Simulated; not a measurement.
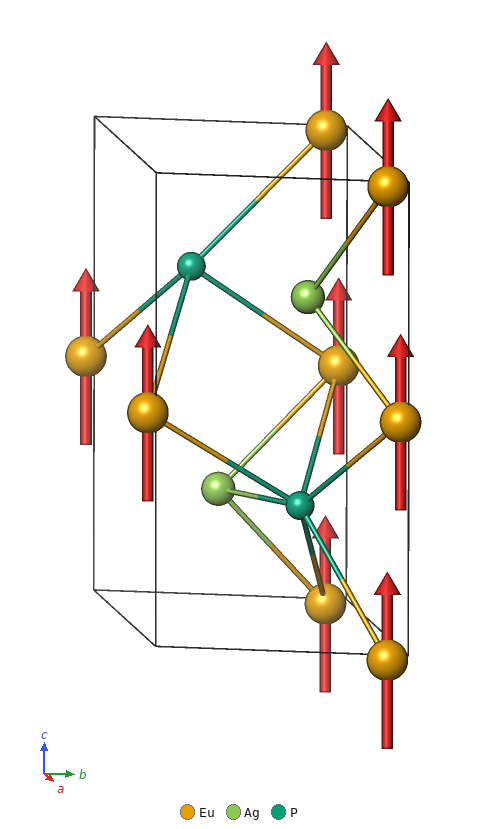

Structure drawing (ball-and-stick), viewed slightly off an axis. The cell (the run's own, in a reduced setting) is outlined; an atom on or near a face, edge or corner is repeated at each equivalent position. Arrows are the site magnetic moments above 0.25 μB (those induced on non-metal atoms are left out); longer means larger, and red and blue are up and down (without spin-orbit coupling the axis itself is arbitrary).

This is the lowest state found for EuAgP. Theory: DFT, PAW plane waves, PBE+U. Numerical settings: a cutoff energy of 420 eV, k-points about 0.34 Å⁻¹ apart, Fermi-Dirac smearing of 0.1 eV, U_eff = 4.04 eV on Eu f, collinear spins.

Characterise the magnetic order.

Answer. Ferromagnetic (within this cell). Site moments: 2 Eu +6.8 μB. The net spin moment of the whole cell is 14.0 μB, including what lies between the atoms and on sites without an arrow.

The structure is a known structure type with the cell strained and the atoms shaken on purpose; no relaxation was done. It was run through an electronic-structure code as a DFT input.

At this level of theory the cell isn't at rest (compressed, at 11 GPa and force components up to 4.3 eV/Å), so its distances can differ from those at equilibrium, the more so the softer the solid, and its magnetic state may change on relaxation.

Run time: the run behind this (6 atoms in its input) took 2.1 min of wall time on one thread (processor not recorded). The program was a development build.
